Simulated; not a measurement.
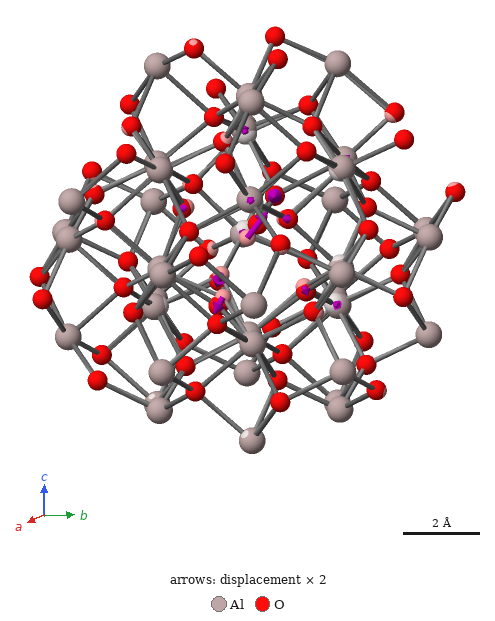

A relaxation of a defect cell of composition Al47O73 (cell charge +3). The starting structure is drawn faded, the final one solid; purple arrows show the displacements, magnified 2 times.

Style: ball-and-stick. Shown: the atoms within 5.8 Å of the atom that moves most (axes of the cell of the calculation (origin shifted)), from a free direction.

All numbers below come from an electronic-structure code, DFT, PBEsol, PAW, plane waves. Settings: plane-wave cutoff 420 eV; k-point mesh 1 × 1 × 1; mesh shifted by (0.25, 0.25, 0.25); collinear spin; atoms relaxed in a fixed cell; force threshold 0.03 eV/Å; at most 80 steps.

**Describe the change and its energy.**

The atom that moves furthest is an O atom (0.45 Å along [−1 2 2]). Largest moves by element: O 0.45 Å, Al 0.20 Å. The cell stays as it was. Among the contacts that change: O–O 1.885 → 1.253 Å, Al–O 2.012 → 2.376 Å, Al–O 2.000 → 2.346 Å, Al–O 1.859 → 2.074 Å. New near contacts form, among them: O–O (1.88 → 1.25 Å). Among the angles between lasting bonds that change: O–Al–O 101.6° → 87.6°, O–Al–O 90.5° → 79.1°, O–Al–O 85.8° → 96.3°. After 15 geometry steps the energy has fallen by 2.935 eV per cell of the calculation. Largest force component: 2.1 eV/Å at the start, 0.0034 eV/Å at the end. The program noted that the starting moments weren't kept. The run may lie on a higher electronic state than the lowest, so the end point isn't shown to be the ground-state structure. The run took 37 s on 1 × NVIDIA GB200 with 8 threads of Arm Neoverse-V2, peak memory 2.3 GiB.

Limits of the set-up: the cell is charged, on a uniform background, and energies carry no finite-size correction.
